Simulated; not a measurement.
A periodic structure is given below.

```yaml
crystal:
  lattice:
    - [5.80895, 0.00000, 0.00000]
    - [0.00000, 5.80895, 0.00000]
    - [0.00000, 0.00000, 6.83751]
  atoms:
    - { symbol: Ge, position: [0.09330, 0.09330, 0.00000] }
    - { symbol: Ge, position: [0.40670, 0.59330, 0.75000] }
    - { symbol: Ge, position: [0.90670, 0.90670, 0.50000] }
    - { symbol: Ge, position: [0.59330, 0.40670, 0.25000] }
    - { symbol: Ge, position: [0.17393, 0.36665, 0.26831] }
    - { symbol: Ge, position: [0.13335, 0.67393, 0.01831] }
    - { symbol: Ge, position: [0.82607, 0.63335, 0.76831] }
    - { symbol: Ge, position: [0.86665, 0.32607, 0.51831] }
    - { symbol: Ge, position: [0.67393, 0.13335, 0.98169] }
    - { symbol: Ge, position: [0.63335, 0.82607, 0.23169] }
    - { symbol: Ge, position: [0.32607, 0.86665, 0.48169] }
    - { symbol: Ge, position: [0.36665, 0.17393, 0.73169] }
```

> What would you see if this were drawn?

The element is germanium. The atoms follow space group P4_32_12 (No. 96); the Bravais lattice is primitive tetragonal. The cell holds twelve atoms. The neighbours of Ge are four Ge at 2.45 to 2.48 Å. The bonds build a three-dimensional framework.

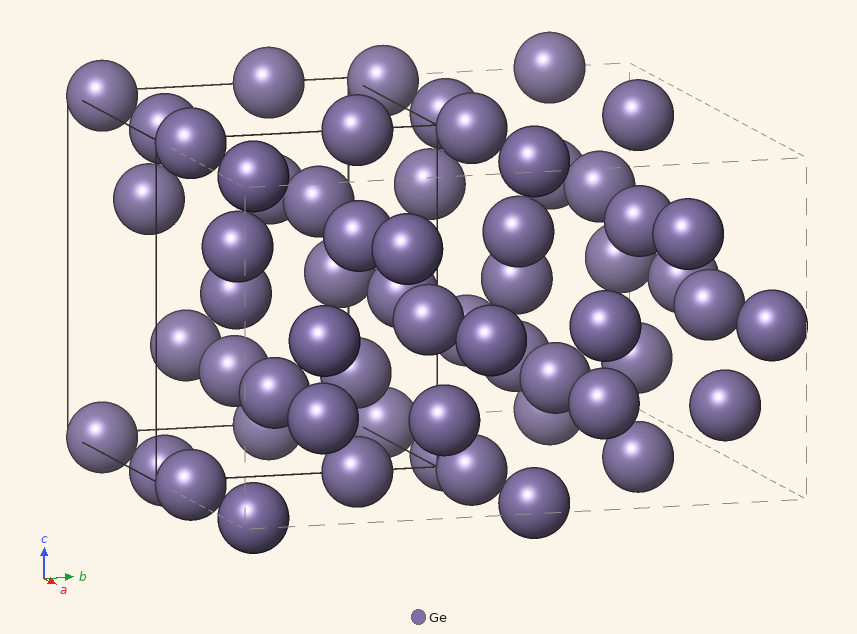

An orthographic spheres-only view of the structure, slightly off an axis. Solid lines give the conventional unit cell, repeated here 2×2×1 times.

Origin of the cell: a structure as deposited in the Crystallography Open Database. The cell was then strained or its atoms displaced on purpose. The atoms were relaxed in a fixed cell with the program, DFT, PBE, plane-wave PAW, scalar-relativistic.

At this level of theory the cell isn't at rest (compressed, at 8 GPa), so its distances can differ from those at equilibrium, the more so the softer the solid.

Timing: the run behind this (12 atoms in its input) took 56 s on 4 threads of Intel Xeon 6975P-C (Granite Rapids), with a peak memory of 1.7 GiB. Command: `dft run input.yaml --threads 4 --pin off --max-ram 8192MiB --backend cpu --events-out ev --progress --plain --runs-dir out`. The host was shared, so the time is rough. The program was a development build.
